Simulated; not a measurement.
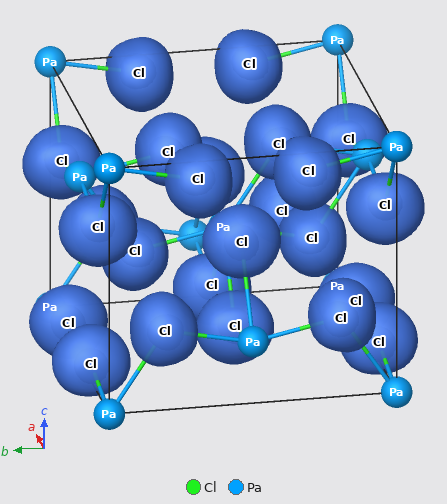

The picture shows: PaCl4. Isosurface of the electron localisation function at 0.8 (blue), seen at an oblique angle. Core shells are left out. Sticks mark near contacts.

Space group I4₁/amd; built by placing these elements on a known structure type.

Method: DFT, PAW plane waves, PBE.

In a PAW calculation such maps are meaningful between the atoms, not at the nuclei.

```
Cl Pa
1.0
     8.54901    0.00000    0.00000
     0.00000    8.54901    0.00000
     0.00000    0.00000    7.70903
Cl Pa
16 4
Direct
  0.00000 0.30700 0.92900
  0.50000 0.80700 0.42900
  0.19300 0.00000 0.67900
  0.69300 0.50000 0.17900
  0.50000 0.19300 0.42900
  0.00000 0.69300 0.92900
  0.30700 0.50000 0.17900
  0.80700 0.00000 0.67900
  0.00000 0.19300 0.32100
  0.50000 0.69300 0.82100
  0.69300 0.00000 0.07100
  0.19300 0.50000 0.57100
  0.00000 0.80700 0.32100
  0.50000 0.30700 0.82100
  0.30700 0.00000 0.07100
  0.80700 0.50000 0.57100
  0.00000 0.00000 0.00000
  0.50000 0.50000 0.50000
  0.00000 0.50000 0.25000
  0.50000 0.00000 0.75000
```

Q: Where are the electrons localised?

A: The ELF exceeds this value in 16 regions wrapped around Cl (the valence shell of each), counted in one cell of 20 atoms. Regions shared between cells count once. Along the contacts the grid gives the following. Pa–Cl (2.68 Å): the ELF peaks at about 0.85 in the valence shell of Cl, 0.8 Å from its nucleus, and drops to about 0.30 between the two atoms; no shared electron pair shows on this line. Pa–Cl (2.97 Å): the ELF peaks at about 0.85 in the valence shell of Cl, 0.8 Å from its nucleus, and drops to about 0.15 between the two atoms (no shared electron pair shows on this line).

Cost: the run behind this (10 atoms in its input) took 4.4 min of wall time on one thread (processor not recorded). The program was a development build.
